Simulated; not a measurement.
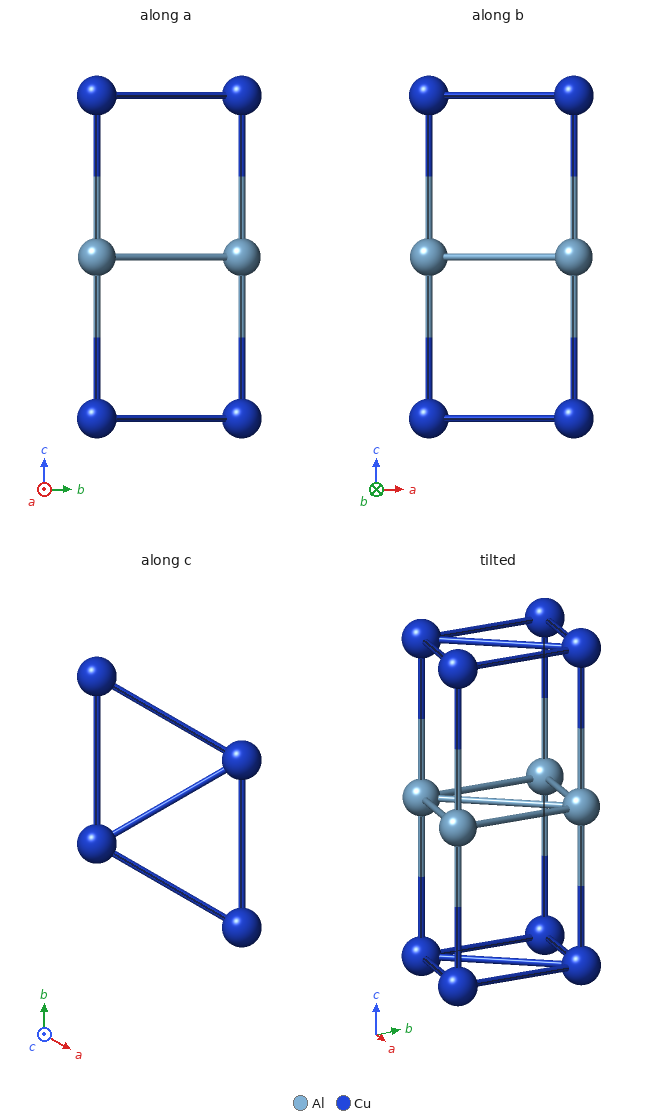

The image is a ball-and-stick drawing of a crystal, viewed along the a axis, along the b axis, along the c axis and slightly off an axis. The parallelepiped is the conventional unit cell.

Lattice parameters: a = 2.6566 Å, b = 2.6566 Å, c = 5.1280 Å, α = 90.000°, β = 90.000°, γ = 120.000°.

Q: Write down what is shown as a CIF with its space group and independent sites.

A:
```cif
data_structure
_symmetry_space_group_name_H-M 'P 6/m m m'
_symmetry_Int_Tables_number 191
_cell_length_a 2.6566
_cell_length_b 2.6566
_cell_length_c 5.1280
_cell_angle_alpha 90.000
_cell_angle_beta 90.000
_cell_angle_gamma 120.000
_cell_volume 31.34
loop_
_atom_site_label
_atom_site_type_symbol
_atom_site_symmetry_multiplicity
_atom_site_Wyckoff_symbol
_atom_site_fract_x
_atom_site_fract_y
_atom_site_fract_z
_atom_site_occupancy
Al1 Al 1 b 0.0000 0.0000 0.5000 1
Cu1 Cu 1 a 0.0000 0.0000 0.0000 1
```

The model was built from a random cell made by a generator, so it need not be a real form of the compound. The final geometry of a relaxation with DFT PBE, scalar-relativistic, plane waves, PAW is shown.

Time and hardware: the PBE cell relaxation behind this (2 atoms in its input) took 29 s of wall time on one thread of Intel Xeon 6975P-C (Granite Rapids), with a peak memory of 0.52 GiB. Command: `dft run input.yaml --threads 1 --pin off --max-ram 2560MiB --backend cpu --events-out ev --progress --plain --runs-dir out`. The host was shared, and the program was a development build.
